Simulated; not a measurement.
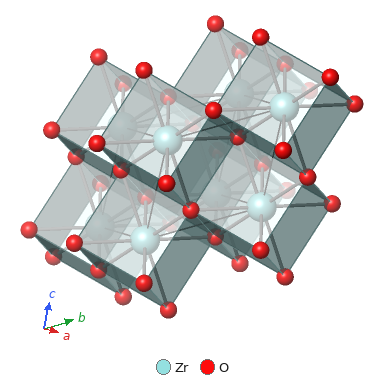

System: ZrO₂, space group Fm-3m (No. 225) (cell built by us, not taken from a database). The picture shows the cell.

Input file:
```
crystal:
  lattice:
    - [0.0, 2.5447135857, 2.5447135857]
    - [2.5447135857, 0.0, 2.5447135857]
    - [2.5447135857, 2.5447135857, 0.0]
  atoms:
    - { symbol: Zr, position: [0.0, 0.0, 0.0] }
    - { symbol: O, position: [0.25, 0.25, 0.25] }
    - { symbol: O, position: [0.75, 0.75, 0.75] }
kpoints:
  mp_grid: { grid: [8, 8, 8] }
hamiltonian:
  xc: r2scan
scf:
  occupations: { method: fixed }
dielectric: {}
```

Run as:
```bash
dft run input.yaml --threads 2 --pin off --max-ram 20275MiB --backend cpu --events-out ev --progress --plain --runs-dir out
```

How it was computed, with an electronic-structure code: Born effective charges by linear response at the zone centre, in units of the proton charge, Cartesian axes of the given cell; DFT, r2SCAN, plane waves, PAW. Level: r2SCAN, no spin polarisation.

periodic directions 3; potentials PAW; wave cutoff 500 eV; k mesh 8×8×8.

Predict the mean Born effective charge of each atom. The cases: Zr; O 1; O 2.

The largest in size is that of Zr, 5.68 e, and the charges add up to 0.00 e. The charges are isotropic.

```tsv
atom	mean Born effective charge (e)
Zr	5.685
O 1	-2.842
O 2	-2.842
```

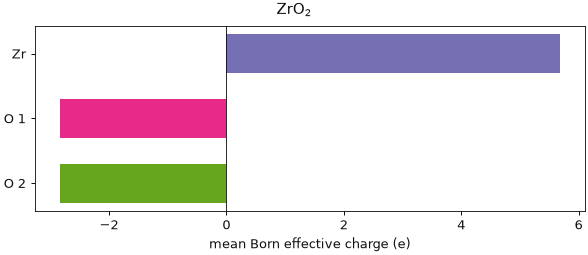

The run behind this (3 atoms in its input) needed 8.5 s of wall time on 2 threads of AMD EPYC 7R13 (Zen 3), with a peak memory of 0.85 GiB. The host was shared with other jobs. The program was a development build.
